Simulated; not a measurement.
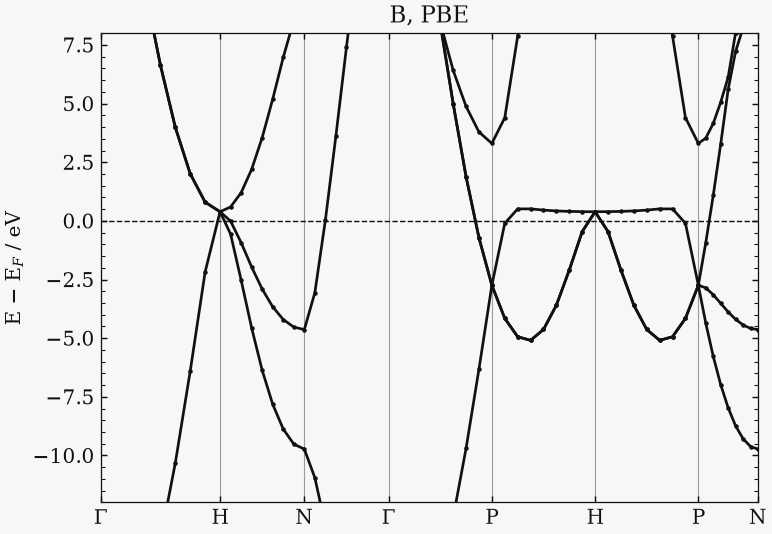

Band structure. Energies are counted from the Fermi level. The path runs straight from each named point to the next.

Which Bravais lattice do the labels of the path belong to?

Answer. A body-centred cubic lattice: the path Γ–H–N–Γ–P–H–P–N runs through the special points of its Brillouin zone.

Calculation on B, space group Im-3m, 1 atom in the cell.

DFT with PBE, PAW plane waves, no spin polarisation, 21×21×21 k mesh, 420 eV cutoff.

Is there a gap at the Fermi level?

Answer. A metal: 3 bands cross the Fermi level along this path.

On which lines of the path do bands cross the Fermi level?

Answer. Bands cross the Fermi level on every line of the path.

The structure was built from a prototype or by substitution, so it need not be a known phase. The cell is at 18 GPa in this functional.

The run behind this needed 7.2 s on one thread (processor not recorded). The program was a development build.
